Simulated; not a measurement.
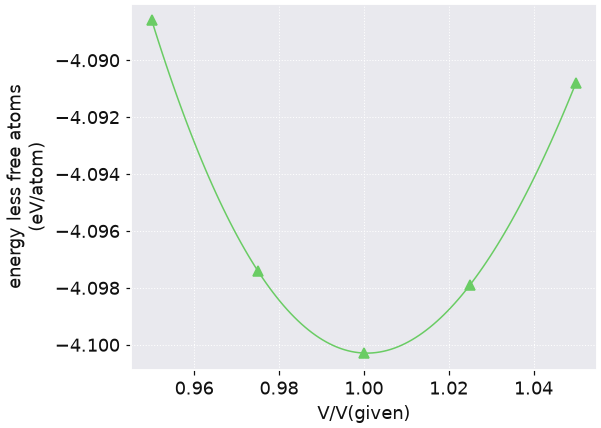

The plot gives the computed energy less free atoms against V/V(given) for SbAs, space group F-43m (No. 216) (cell built by us, not taken from a database).

Cell as given: a = 4.632 Å, b = 4.632 Å, c = 4.632 Å, α = 60.00°, β = 60.00°, γ = 60.00°; 2 atoms.

How it was computed, with an electronic-structure code: periodic Kohn-Sham DFT of a crystal at fixed atoms, scaled to the stated factor times the given cell, energy less spherical unpolarised free atoms. Level: PBE.

```tsv
setting	value
method	all-electron LAPW
relativity	scalar
k mesh	9×9×9
occupations	Fermi–Dirac
smearing width	0.05 eV
basis error target	0.25 (meV/atom)
nucleus	Gaussian
```

V(given) is 35.13 Å³/atom.

Tabulate the plotted points.

```csv
V/V(given),energy less free atoms (eV/atom)
0.950,-4.0886
0.975,-4.0974
1.000,-4.1003
1.025,-4.0979
1.050,-4.0908
```

Keep in mind: no spin-orbit coupling on heavy atoms.

Timing: 5 timed runs behind this (inputs of 2 atoms) took 8.3 to 21 s of wall time each (median 9.8 s), on one thread of AMD EPYC 9R45 (Zen 5). The hosts were shared with other jobs. The program was a development build.
